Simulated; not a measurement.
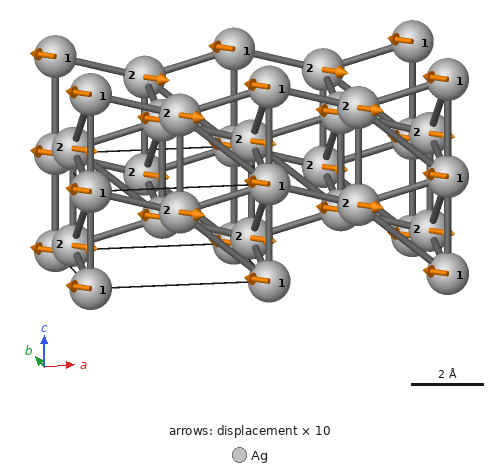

A relaxation of solid Ag (a generated structure, set up in I4_1/amd). The starting structure is drawn; orange arrows show the displacements (the part carried along by the change of the cell is left out), magnified 10 times.

The picture is a ball-and-stick view of the conventional cell (2 times the calculation's cell), repeated 2 × 1 × 2 with one cell outlined, seen slightly off an axis. Lengths and directions refer to the drawn axes.

Phase: beta-Sn type.

Computed with DFT, BLYP, plane waves (420 eV) with PAW, scalar-relativistic. (plane-wave cutoff 420 eV; k-point mesh 13 × 13 × 9; occupations fermi dirac; smearing width 0.1 eV; no spin polarisation; cell and atoms relaxed; force threshold 0.01 eV/Å; at most 60 steps)

### Describe the change and its energy.

After 20 accepted moves (26 points after the start) the energy has fallen by 247 meV per atom. The pressure goes from 16.44 to 0.02 GPa. The line search rejected the trial steps at points 9, 10, 24 of the run, counted from 0. The SCF was repeated 3 times at an unchanged geometry on a basis and grid sized afresh for the cell, which shifted the energy by 22.4 meV per atom at most. The largest moves relative to the cell, 0.085 Å, are those of Ag1 and Ag2. Ag2 goes along [1 −1 0]. The drawn cell changes as follows: a = b 5.081 → 5.733 Å (+12.8 %), c 2.774 → 2.914 Å (+5.0 %), α 90.0° → 75.6°, β 90.0° → 75.6°, γ 90.0° → 110.1°; the volume changes by +13.1 %. Some distances before and after: Ag1–Ag1 3.852 → 2.959 Å, Ag1–Ag2 2.634 → 3.002 Å, Ag1–Ag2 (another image) 2.634 → 2.923 Å, Ag1–Ag2 (another image) 3.284 → 3.019 Å. The space group (tolerance 0.01 Å) goes from I4_1/amd (No. 141) to C2/c (No. 15).

The BLYP relaxation behind this (2 atoms in its input) took 2.8 min of wall time on 2 threads of Arm Neoverse V2. The command was `dft run input.yaml --threads 2 --pin off --max-ram 5120MiB --backend cpu --events-out ev --progress --plain --runs-dir out`. The host was shared with other jobs. The program was a development build.
